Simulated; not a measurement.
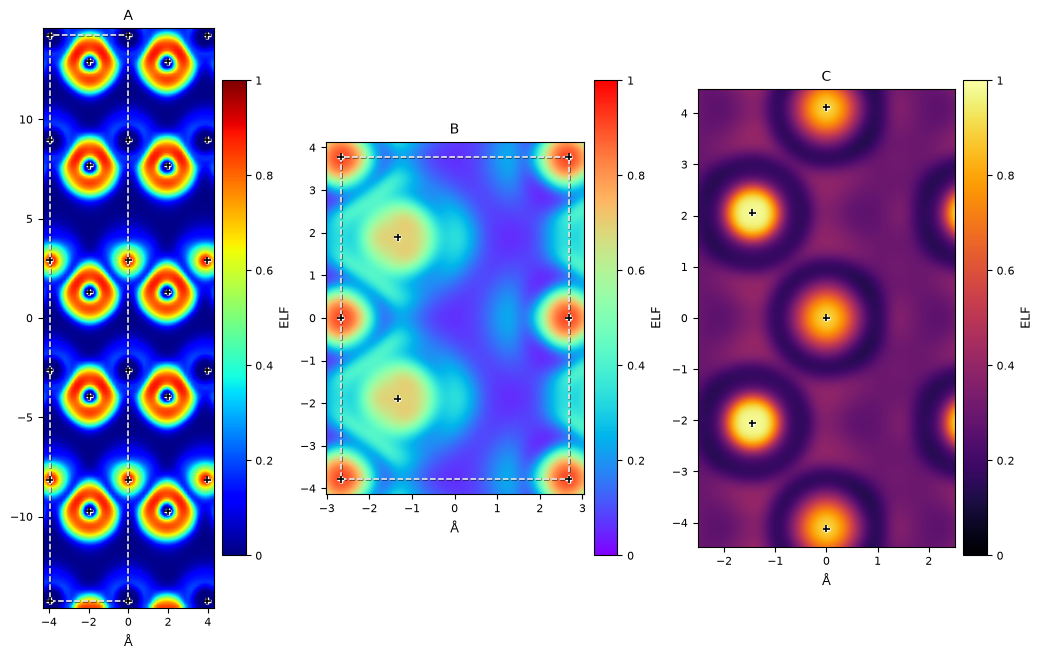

The electron localisation function of 3 systems, each on a plane through atoms (crosses mark nuclei in the plane).

Computed with an electronic-structure code, DFT PBE, scalar-relativistic, plane waves, PAW.

System 1: MnPt, the (011) plane of the conventional cell. Space group F-43m; a structure generated by program, which may or may not match a known phase; computed without spin polarisation.

```xyz
8
Lattice="5.3506 0.0000 0.0000 0.0000 0.0000 -5.3506 0.0000 5.3506 0.0000" Properties=species:S:1:pos:R:3 pbc="T T T"
Mn    2.6753    0.0000   -2.6753
Mn    0.0000    2.6753   -2.6753
Mn    0.0000    0.0000    0.0000
Mn    2.6753    2.6753    0.0000
Pt    1.3376    1.3376   -4.0129
Pt    4.0129    4.0129   -4.0129
Pt    4.0129    1.3376   -1.3376
Pt    1.3376    4.0129   -1.3376
```

System 2: FeCo₂, the (010) plane of the conventional cell. Space group P-62m; a structure generated by program, which may or may not match a known phase; spin-polarised.

System 3: Zn₃Cd₂S₅, the (100) plane of the conventional cell. Space group I-4m2; a structure generated by program, which may or may not match a known phase.

```
CELL_PARAMETERS angstrom
3.96335 0.00000 0.00000
0.00000 3.96335 0.00000
0.00000 0.00000 28.47198
ATOMIC_POSITIONS crystal
Zn 0.50000 0.50000 0.09229
Zn 0.00000 0.00000 0.59229
Zn 0.00000 0.00000 0.00000
Zn 0.50000 0.50000 0.50000
Zn 0.00000 0.00000 0.40771
Zn 0.50000 0.50000 0.90771
Cd 0.50000 0.50000 0.30580
Cd 0.00000 0.00000 0.80580
Cd 0.00000 0.00000 0.19420
Cd 0.50000 0.50000 0.69420
S 0.50000 0.00000 0.25000
S 0.00000 0.50000 0.75000
S 0.00000 0.50000 0.13813
S 0.50000 0.00000 0.63813
S 0.50000 0.00000 0.04613
S 0.00000 0.50000 0.54613
S 0.50000 0.00000 0.45387
S 0.00000 0.50000 0.95387
S 0.00000 0.50000 0.36187
S 0.50000 0.00000 0.86187
```

### Which map belongs to which system?

Panel A is system 3, Zn₃Cd₂S₅: the plane holds Zn, Cd and S. Zn–S (2.38 Å): the ELF peaks at about 0.90 in the valence shell of S, 0.8 Å from its nucleus, and is about 0.55 at the midpoint. Panel B is system 1, MnPt: the plane holds Mn and Pt. Mn–Pt (2.32 Å): the ELF is about 0.40 at the midpoint. Panel C is system 2, FeCo₂: the plane holds Fe and Co. Fe–Co (2.52 Å): the ELF is about 0.25 at the midpoint (no localised pair shows between them).

Wall time of the runs: PBE single point (2 atoms), 2.1 min on one thread; PBE cell relaxation (2 runs, 6 to 10 atoms), 4.6 to 8.3 min each on 4 threads. They ran on AMD EPYC (Zen 3) or Intel Xeon at 2.5 GHz (Skylake/Cascade Lake). Launch command of the longest: `dft run input.yaml --threads 4 --pin off --max-ram 8192MiB --backend cpu --events-out ev --progress --plain --runs-dir out`. The times give a sense of scale, and aren't a controlled comparison. The hosts were shared, and the program was a development build.
